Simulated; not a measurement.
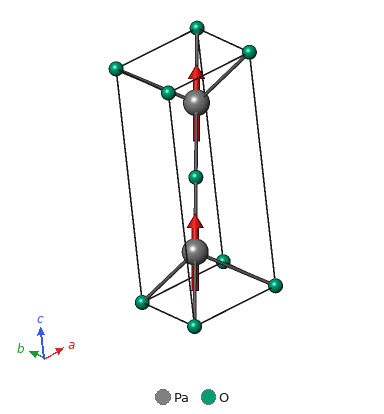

Crystal structure, ball-and-stick style, seen slightly off an axis. The outline marks the cell (the run's own, in a reduced setting). Arrows are the site magnetic moments above 0.25 μB (those induced on non-metal atoms are left out); longer means larger, and red and blue are up and down (without spin-orbit coupling the axis itself is arbitrary).

This is the state reached for PaO. Calculation details: unnamed code, DFT PBE, scalar-relativistic, plane waves, PAW; plane-wave cutoff 420 eV, k-points about 0.18 Å⁻¹ apart, Gaussian smearing of 0.05 eV, collinear spins.

Question: Describe the spin arrangement.

Answer: Ferromagnetic (within this cell). Site moments: 2 Pa +0.3 μB. The net spin moment of the whole cell is 0.9 μB, including what lies between the atoms and on sites without an arrow.

Starting structure: a structure type known for this compound. Earlier steps of the study may have refined or changed the cell and positions. An electronic-structure calculation with the program was run on it.

Time and hardware: the PBE single point behind this (4 atoms in its input) took 97 s (wall time) on 2 threads (processor not recorded). The program was a development build.
